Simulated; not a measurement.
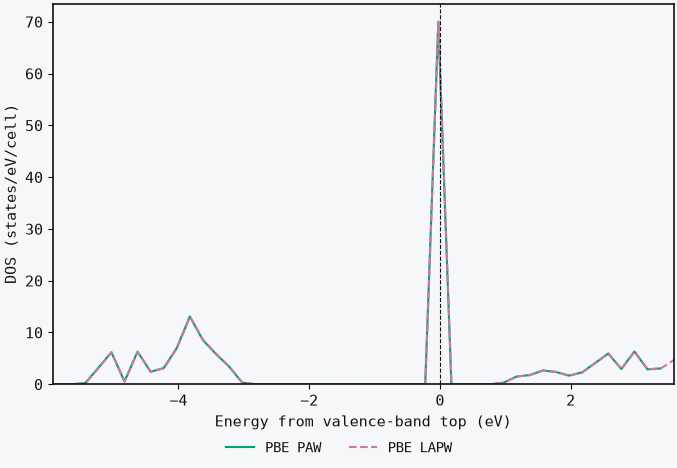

Total densities of states of YbI₂, space group P-3m1 (No. 164), 3 atoms in the cell, by two methods on the same cell. Each is counted from its own valence-band top.

Q: What changes from one method to the other?

A: The gap hardly changes: PBE PAW gives a gap of 0.95 eV and PBE LAPW gives a gap of 0.96 eV.

Settings. PBE PAW: DFT, PBE, PAW with the program's default frozen-core files, scalar-relativistic, no spin polarisation, 9×9×5 k mesh, 420 eV cutoff, Fermi-Dirac smearing of 0.05 eV. PBE LAPW: DFT, PBE, all-electron LAPW, scalar-relativistic, no spin polarisation, 9×9×5 k mesh, Fermi-Dirac smearing of 0.05 eV.

Spin-orbit coupling is left out, which matters for Yb and I.

Timing: of two timed runs behind this (inputs of 3 atoms), the shorter took 36 s of wall time and the longer 78 s, on one thread (processor not recorded). The program was a development build.
